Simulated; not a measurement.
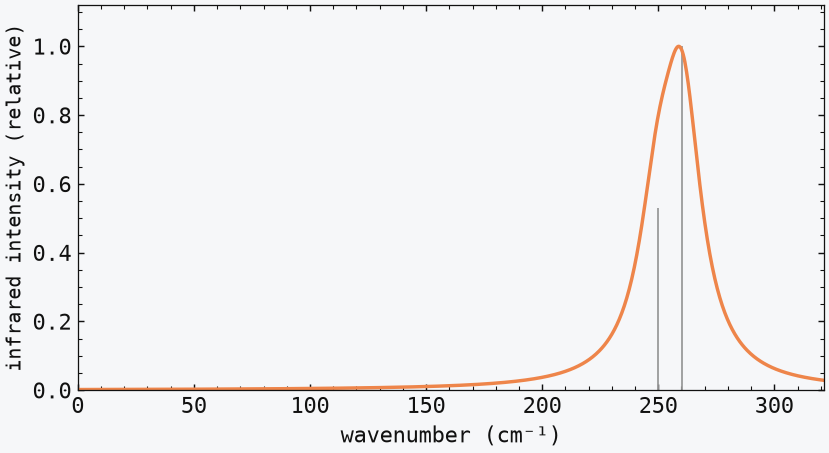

The plot gives the computed infrared spectrum of the zone-centre phonons for MgS, space group P6_3/mmc (No. 194) (cell built by us, not taken from a database). Lines are broadened by Lorentzians of 20 cm⁻¹ full width; the spectrum is scaled to its strongest line. These are zero-field (TO) frequencies; inactive modes don't show.

Starting cell:
```xyz
4
Lattice="3.6295 0.0000 0.0000 -1.8147 3.1432 0.0000 0.0000 0.0000 6.1305" Properties=species:S:1:pos:R:3 pbc="T T T"
Mg    0.0000    0.0000    0.0000
Mg    0.0000    0.0000    3.0653
S     0.0000    2.0955    1.5326
S     1.8147    1.0477    4.5979
```

Calculation: perturbation theory at the zone centre of a relaxed insulator, optical modes (intensities summed over a level), dielectric tensors and Born charges, a negative frequency is imaginary, spin-unpolarised plane waves. Level: PBEsol.

```
            setting   value
periodic directions       3
         potentials     PAW
        wave cutoff  420 eV
             k mesh   6×6×4
```

Which are the strongest infrared lines?

Answer. The strongest infrared line is at 260.3 cm⁻¹, followed by 249.8 (53 % of it).

Note: response not fully shown to be converged on the k mesh.

The PBEsol phonon run behind this took 26 s on 2 threads of Intel Xeon 6975P-C (Granite Rapids), with a peak memory of 0.76 GiB. The command was `dft run input.yaml --threads 2 --pin off --max-ram 2211MiB --backend cpu --events-out ev --progress --plain --runs-dir out`. The host was shared, so the time is rough. The program was a development build.
